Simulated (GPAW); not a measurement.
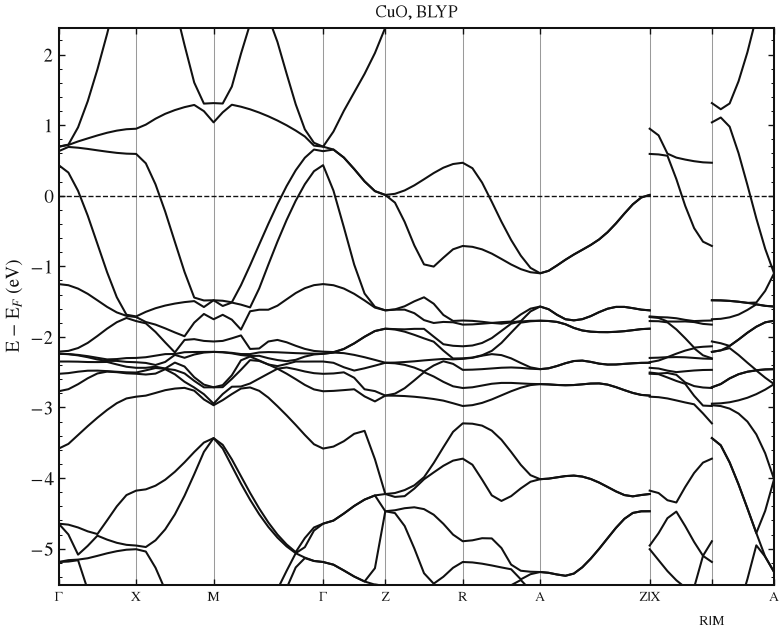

Band structure. Energies are counted from the Fermi level.

**Which Bravais lattice do the labels of the path belong to?**

A primitive tetragonal lattice: the path Γ–X–M–Γ–Z–R–A–Z|X–R|M–A runs through the special points of its Brillouin zone.

The material is CuO, space group P4_2/mmc (No. 131), 4 atoms in the cell; a = 3.422 Å, c = 4.260 Å (tetragonal axes).

Level of theory: BLYP, PAW data sets generated in the run's folder for this functional, no spin polarisation, no spin-orbit coupling, 6×6×5 k mesh, 800 eV cutoff, Fermi-Dirac smearing of 0.05 eV; code GPAW.

**Does this material conduct, going by its bands?**

A metal: 3 bands cross the Fermi level along this path.

The run has no spin polarisation, though such a crystal can be magnetic. Semilocal functionals often make such compounds metallic where correlation or magnetic order opens a gap, which also shifts bond lengths. The k mesh is thin for a metal, so its Fermi level is uncertain. The usual form of CuO is monoclinic. The cell was built from a pattern and not relaxed, so its bond lengths can be off. Bands are joined in order of energy, so crossings between the computed points show as kinks or gaps.

Cost: a run of the BLYP band structure behind this (4 atoms in its input) took 3.7 min (wall time) on one thread of Intel Xeon Platinum 8259CL (Skylake/Cascade Lake). The host was shared with other jobs, which can slow a run.
